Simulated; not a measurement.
Band-structure calculation, with input and output: Ir

Ir (Fm-3m, 1 atom in the cell), computed with DFT with r2SCAN, PAW plane waves, no spin polarisation.

The structure is a generated one, with these elements put on the sites of a known structure type; it need not be a known phase. Figures and captions count atoms from 1; the log counts them from 0 in places.

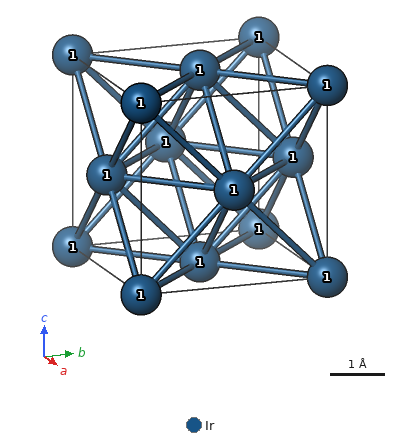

Figure 1. The structure as given in the input (ball-and-stick view of the cell 4 times as large as that of the calculation, set on its symmetry axes, seen slightly off an axis; atoms are numbered from 1 in the order of the input). Near neighbours in the crystal (not all of them lie inside the picture): Ir has 12 Ir at 2.61 Å.

Results in brief

| quantity | value |
| --- | --- |
| outcome | converged |
| space group (tolerance 0.01 Å) | Fm-3m (225) |
| electrons treated | 17 |
| free energy | −11948.4691 eV |
| Fermi energy | 29.683 eV |
| pressure | 61.25 GPa |
| electronic character | metal |
| largest force (length of the vector) | under 0.001 eV/Å |
| hardware | 1 thread of Arm Neoverse V1, 24 GiB of memory available, shared host |
| wall time | 7.2 s |
| peak memory | 0.31 GiB |

Remarks

Spin–orbit coupling is left out, which matters for Ir. The cell is under a pressure of 61 GPa at this level, so it is not at its volume of zero pressure.

Input file
```yaml
crystal:
  lattice:
    - [0.0, 1.846093, 1.846093]
    - [1.846093, 0.0, 1.846093]
    - [1.846093, 1.846093, 0.0]
  atoms:
    - { symbol: Ir, position: [0.0, 0.0, 0.0] }
  symmetry: { tolerance: 0.0003 }
kpoints:
  mp_grid: { grid: [12, 12, 12], shift: [0, 0, 0] }
  band_path:
    path:
      - [0.0, 0.0, 0.0]
      - [0.5, 0.0, 0.5]
      - [0.625, 0.25, 0.625]
      - [0.375, 0.375, 0.75]
      - [0.0, 0.0, 0.0]
      - [0.5, 0.5, 0.5]
      - [0.5, 0.25, 0.75]
      - [0.5, 0.0, 0.5]
    npoints: 20
magnetization:
  spin_polarized: false
scf:
  occupations: { method: methfessel_paxton, width: 0.1216 }
  lower_state_search: "off"
  max_iter: 200
hamiltonian:
  pseudopotentials: { kind: paw }
  xc: r2scan
basis:
  ecutwfc: 500
  fft_grid_basis: typed
output:
  forces: true
  stress: true
  eigenvalues: true
  bader: true
  populations: true
  elf: true
  write_potential: true
  volumetric_format: npy
  dos:
    e_range: [-12, 8]
    de: 0.05
    projected: { site_lists: { Ir: [Ir] } }
checkpoint:
  read: saved_state
```

Launch command:
```bash
dft run input.yaml --threads 1 --pin off --max-ram 2560MiB --backend cpu --events-out ev --progress --plain --runs-dir out
```

Log
```
Engine: dft, aarch64-unknown-linux-gnu
Pseudopotentials: kind: paw
Pseudopotential: Ir, paw, valence charge 17, recommended cutoff 500 eV (meta_gga), Ir.paw
Functional definition: r2SCAN
  parameter k0 = 0.174
  parameter k1 = 0.065
  parameter a1 = 4.9479
  exchange = r2scan_x(k0 = k0, k1 = k1, a1 = a1)
  correlation = r2scan_c
Crystal: 1 atoms, lattice volume = 12.583 Å³
Basis set: ecut = 500 eV, 331 PW (Γ), exchange–correlation on 80×80×80 points (64 copies of the dense FFT grid, shifted against one another)
Bands: 13, of which v1, the nominal top of the filled ones, is band 9 counted from 1 (8 counted from 0)
Symmetry: 48 space group operations
Space group: Fm-3m (ITA 225), of the structure as read, at distance tolerance 7.0e-4 Å
k-points: 72 of 1728
Non-local potential: Ir, projectors of the file, l = 0: 3, l = 1: 2, l = 2: 2, l = 3: 1
PAW form: soft (Blöchl's): semilocal exchange-correlation on the pseudo side does not see the compensation charge
PAW frozen core: Ir, regenerated for the run's functional (the file was generated under x = pbe(κ = 0.804, μ = 0.2195149727645171), c = pbe(β = 0.06672455060314922))
PAW one-centre angular grid: Ir, 590 points (default); XC on 160 Gauss nodes
Initial density: read from a saved state, or passed on in memory by an earlier SCF of this step, an earlier step, the calling program or the single point that the run made first
Initial wavefunctions: pseudopotential atomic-orbital guess
Functional: x = r2scan, c = r2scan; τ floored in thin density (d = 2e-4 eV/Å³)
iter 1 solved again at ethr=1.29e-5 eV; its pass at ethr=3.10e-3 eV (dr2=2.20e-3 eV) is discarded
SCF iter   1: F=—  HF=-11948.451851 eV  |F-HF|=—  |Δ(HF+E_count)|=         —  Δρ=9.35e-3  dr2=2.22e-3  dr2_τ=8.75e-3  ethr=1.29e-5  ⟨swp⟩=1.4  Hψ=6682  notcnv=0
preconditioner: auto → none  [insulator: Δε(μ)=0.135 eV  Ē_g=16.438 eV  σ=0.122 eV  W_gap=0.70  n_scr=0 (ndim 8)  ℏωp=31.4 eV  f_vac=0.000  D(μ)=0.33/eV (n_scr^D=0)  ε∞_Penn≈4.7]
SCF iter   2: F=—  HF=-11948.468696 eV  |F-HF|=—  |Δ(HF+E_count)|=   1.68e-2  S|Δr|=    0.00e0  Δρ=4.98e-3  dr2=5.82e-4  dr2_τ=1.04e-4  ethr=1.29e-5  ⟨swp⟩=2.1  Hψ=1604  notcnv=0
SCF iter   3: F=—  HF=-11948.469090 eV  |F-HF|=—  |Δ(HF+E_count)|=   3.94e-4  S|Δr|=    0.00e0  Δρ=2.19e-4  dr2=3.99e-6  dr2_τ=2.17e-6  ethr=3.42e-6  ⟨swp⟩=2.4  Hψ=1233  notcnv=0
SCF iter   4: F=—  HF=-11948.469095 eV  |F-HF|=—  |Δ(HF+E_count)|=   4.61e-6  S|Δr|=    0.00e0  Δρ=9.68e-5  dr2=9.51e-7  dr2_τ=4.09e-7  ethr=2.35e-8  ⟨swp⟩=2.0  Hψ=1474  notcnv=0
SCF iter   5: F=—  HF=-11948.469095 eV  |F-HF|=—  |Δ(HF+E_count)|=   4.32e-8  S|Δr|=    0.00e0  Δρ=4.03e-5  dr2=1.63e-7  dr2_τ=6.23e-9  ethr=5.60e-9  ⟨swp⟩=2.1  Hψ=1229  notcnv=0
SCF iter   6: F=-11948.469095 eV  HF=-11948.469095 eV  |F-HF|=1.63e-9  |Δ(HF+E_count)|=   4.61e-8  S|Δr|=    0.00e0  Δρ=1.19e-5  dr2=1.40e-8  dr2_τ=1.02e-9  ethr=5.88e-10  ⟨swp⟩=8.7  Hψ=5771  notcnv=0
SCF 1 converged in 6 iterations: F = -11948.469095 eV  dr2 = 1.40e-8
  greatest PAW one-centre occupation: 1.001 electrons in one spin orbital (limit 2), on the Ir atom at site 0 (counted from 0), in its partial waves of l = 1
```

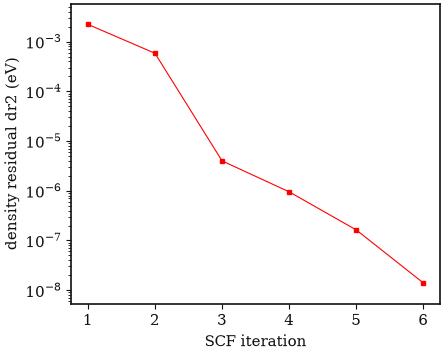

Figure 2. Convergence of the self-consistent field: density residual dr2 against the SCF iteration. The residual falls at every step.

```
NSCF: frozen V_eff on 141 k-points
SCF converged after 6 iterations
Stability not checked: this state was not tested for a lower state beside it, because cold or Methfessel-Paxton smearing, or corrected tetrahedra, fill the levels in a way that the test cannot read (fill_not_monotonic; see scf.lower_state_search)
Free energy (F): -11948.469095 eV
Harris-Foulkes:  -11948.469095 eV  (|F-HF|=1.63e-9)
Internal energy: -11948.470089 eV  (E = F + TS)
E sigma→0 (E₀):  -11948.469343 eV
Entropy (-TS):   0.000994 eV (0.994 meV/atom)
Fermi energy:    29.682677 eV
--- Per-component energies (eV) ---
  E_band       = -42.493171
  E_kinetic    = 630.066888
  E_local      = -930.986537  (includes V_loc(G=0)·N_el)
  E_nonlocal   = 74.519702
  E_hartree    = 370.322251
  E_xc         = -257.819284
  E_vxc        = -336.991313  (∫ρ·V_xc dr)
  E_paw        = -9250.435619  (= ΣΔE_a)
  E_vpaw       = -240.605593  (= ΣTr[D̂ρ^β])
  E_aug_tail   = -0.000029  (compensation charges beyond the density's cutoff)
  E_vtau       = 20.855048  (kinetic-family band-sum trace: ∫τ·v_τ [+ j·A + Jᵃ·Aᵃ] dr)
  E_ewald      = -2583.820568
  E_core_change = -0.316894  (= ΣΔE_core)
  E_smearing   = 0.000994  (= −TS)
  E_closure    = -0.000000  (closes the sum)
  Σ components = -11948.469095   (vs F -11948.469095, Δ=0.00e0)
--- Forces (eV/Å), atoms counted from 1 ---
  atom   1  Ir     0.00000000     0.00000000     0.00000000
  max |Σ_I F_I| component: 2.88e-32 eV/Å
--- Stress (GPa, compression-positive) ---
       61.250239       0.000000       0.000000
        0.000000      61.250239       0.000000
       -0.000000      -0.000000      61.250239
  P = ⅓ Tr σ = 61.2502 GPa (612.502 kbar)
--- Band table (eV; the first three rows and the last of 72) ---
  k-point 0: bands = ["-65.7447", "-21.4170", "-21.4170", "-21.4170", "16.7827", "24.8107", "24.8107", "24.8107", "28.0916", "28.0916", "43.4137", "49.8971", "49.8971"]
  k-point 1: bands = ["-65.7361", "-21.5072", "-21.4288", "-21.4288", "17.1492", "24.6062", "24.9690", "24.9690", "27.9821", "27.9821", "44.0639", "48.5562", "50.5235"]
  k-point 2: bands = ["-65.7125", "-21.7499", "-21.4610", "-21.4610", "18.1331", "24.2125", "25.2855", "25.2855", "27.8732", "27.8732", "45.3950", "46.6381", "52.2936"]
  k-point 71: bands = ["-65.5727", "-22.2568", "-22.2568", "-21.8990", "21.8743", "23.6445", "23.6445", "27.2792", "31.5565", "39.4076", "39.9856", "39.9856", "44.9299"]
--- Löwdin populations: 1 site ---
  site symbol       q [e]
     0     Ir     16.8108
  spilling = 0.011130 (of n_electrons = 17.000000)
--- Bader charges: 1 site ---
  site symbol  charge [e]  shift [e]
     0     Ir      0.0000     0.0000
  estimated error of the sums over rays = 6.3e-7 e
```

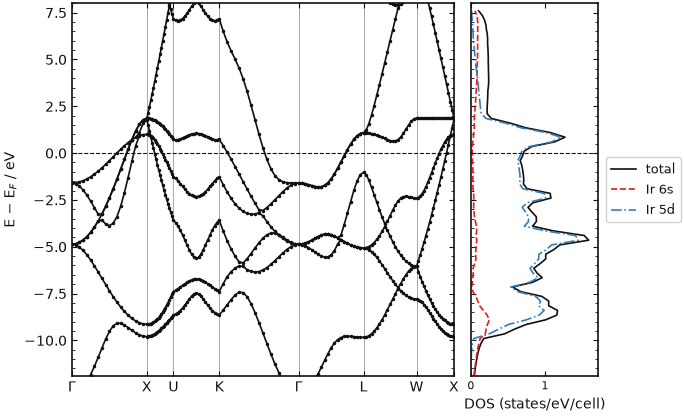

Figure 3. Band structure along Γ–X–U–K–Γ–L–W–X and density of states (projected on Löwdin-orthogonalised atomic shells), with energies from the Fermi level. Bands cross the Fermi level: a metal at this level of theory.

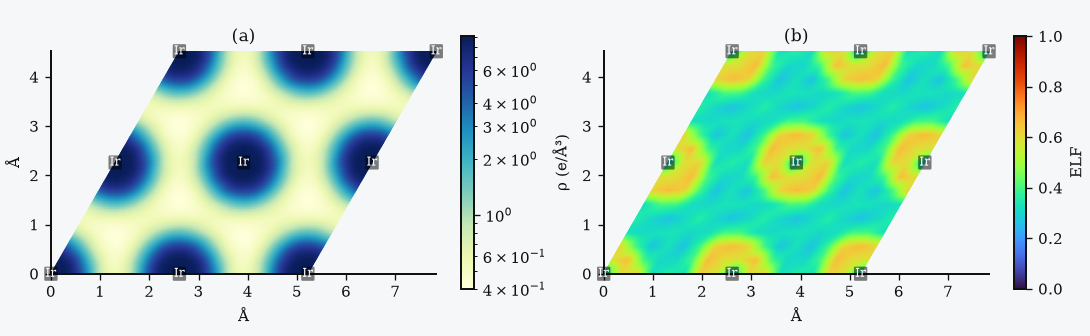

Figure 4. (a) valence pseudo-density; (b) electron localisation function on the plane of lattice vectors 2 and 3 of the input at fractional height 0.000 along vector 1, 2 × 2 cells, interpolated from points about 0.3 Å apart. The plane passes within 0.2 Å of Ir sites. The density in this plane falls to 0.42 e/Å³ at its lowest. The fields are smooth PAW fields, not the true ones close to the nuclei.
